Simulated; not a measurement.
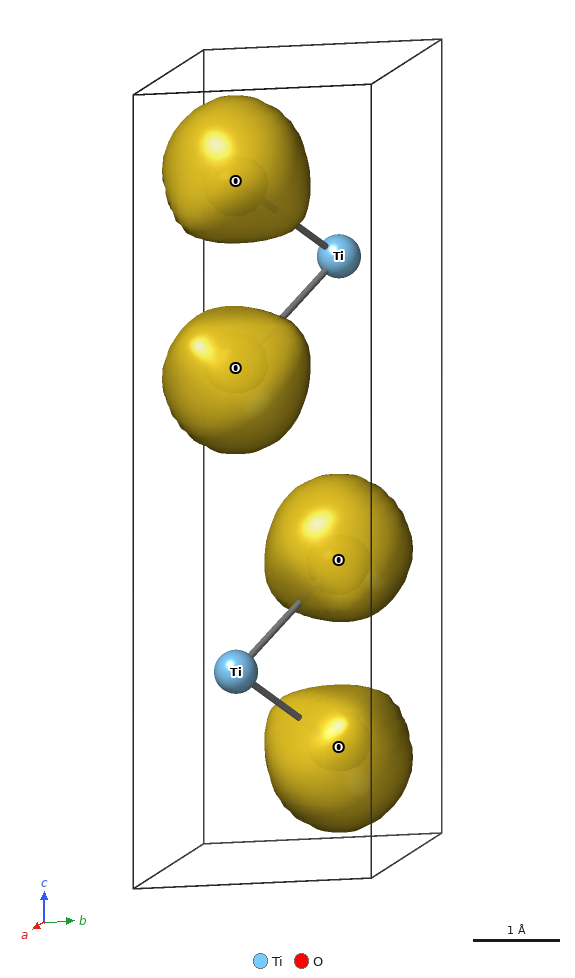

The picture shows: TiO2. Isosurface of the electron localisation function at 0.7 (yellow), seen slightly off an axis. Only the valence region is drawn (cores and ρ < 0.01 e/Å³ removed). Sticks mark near contacts.

Space group P6₃/mmc (the run itself found P-3m1); a cell that goes back to a database of computed crystals (as listed there, or changed since), not necessarily the ambient phase; started from the MoS2-164 prototype, which need not be the ambient phase; computed without spin polarisation.

The calculation used an electronic-structure code, DFT, r2SCAN+rVV10, plane waves, PAW.

Core electrons are frozen (PAW), and the valence fields are smoothed inside the atomic spheres.

**Identify the bonds, lone pairs and shells in this picture.**

The ELF exceeds this value in four regions wrapped around O (the valence shell of each), counted in one cell of 6 atoms. Regions shared between cells count once. Profiles from the grid: Ti–O (1.99 Å): the ELF peaks at about 0.80 in the valence shell of O, 0.6 Å from its nucleus, and is about 0.25 at the midpoint: no localised pair shows between them. Ti–Ti (2.86 Å): the ELF is about 0.10 at the midpoint (no localised pair shows between them).

Run time: the r2SCAN+rVV10 single point behind this (6 atoms in its input) took 16 s of wall time on 2 threads of Arm Neoverse V1, with a peak memory of 0.63 GiB. The command was `dft run input.yaml --threads 2 --pin off --max-ram 2211MiB --backend cpu --events-out ev --progress --plain --runs-dir out`. The host was shared with other jobs. The program was a development build.
